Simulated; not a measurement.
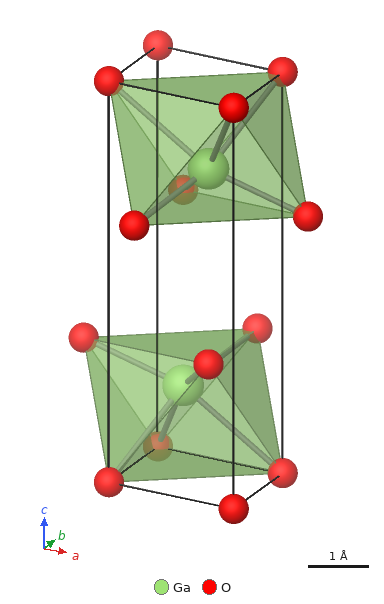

Polyhedral representation of a periodic structure, projected slightly off an axis. The lines enclose the conventional unit cell; boundary atoms appear with their images. A few atoms beyond the faces are included.

Ga$_{2}$O$_{3}$, space group P-3m1 (No. 164), a = 2.991 Å, b = 2.991 Å, c = 6.846 Å, α = 90.00°, β = 90.00°, γ = 120.00°. The structure comes from a structure type filled with these elements by a generator (whether the compound takes this form wasn't checked). Earlier steps of the study may have refined or changed the cell and positions. It was run through an electronic-structure code as a DFT input.

This one geometry was computed with an electronic-structure code (DFT, plane waves, PAW) at six levels of theory: PBE, r2SCAN0, LDA, PBE0, r2SCAN and PBE with spin-orbit coupling. It was relaxed beforehand with r2SCAN.

Question: Which level gives the highest pressure at this volume, and what does that say about its equilibrium volume?

Answer: Highest: PBE (8.3 GPa) and PBE with spin-orbit coupling (8.3 GPa), which points to the largest equilibrium volume. Lowest, with the smallest volume: r2SCAN0 (-5.2 GPa) and LDA (-4.7 GPa). Levels within 0.5 GPa of each other can't be told apart.

Question: How does the band gap change with the level of theory?

Answer: LDA: a gap of 2.40 eV, direct; PBE: a gap of 2.51 eV, direct; PBE with spin-orbit coupling: a gap of 2.51 eV, direct; r2SCAN: a gap of 3.12 eV, direct; PBE0: a gap of 4.91 eV, direct; r2SCAN0: a gap of 5.34 eV, direct.

Question: Collect the results in a table.

Answer:
| level | cutoff (eV) | k-mesh of the run's cell | gap (eV) | pressure (GPa) |
| --- | --- | --- | --- | --- |
| PBE | 420 | 12×12×4 | 2.51 | 8.3 |
| r2SCAN0 | 500 | 6×6×2 | 5.34 | -5.2 |
| LDA | 420 | 12×12×4 | 2.40 | -4.7 |
| PBE0 | 420 | 6×6×2 | 4.91 | -0.3 |
| r2SCAN | 500 | 12×12×4 | 3.12 | 0.0 |
| PBE with spin-orbit coupling | 420 | 12×12×4 | 2.51 | 8.3 |

Gaps are taken on the k-mesh, the band path or extra points of each run.

Cost: 6 timed runs behind this (inputs of 5 atoms) took 2.4 to 53 s of wall time each (median 10 s), on 2 threads of AMD EPYC 7R13 (Zen 3), plus one NVIDIA H100 GPU for 3 of the runs. For example: LDA single point, 2.4 s on 2 threads; PBE band structure, 3.3 s on 2 threads; r2SCAN single point, 4.9 s on 2 threads; PBE0 single point, 15 s on one NVIDIA H100 GPU, with 2 threads; r2SCAN0 single point, 53 s on one NVIDIA H100 GPU, with 2 threads. This isn't a like-for-like benchmark. The hosts were shared, so the times are rough. The program was a development build.
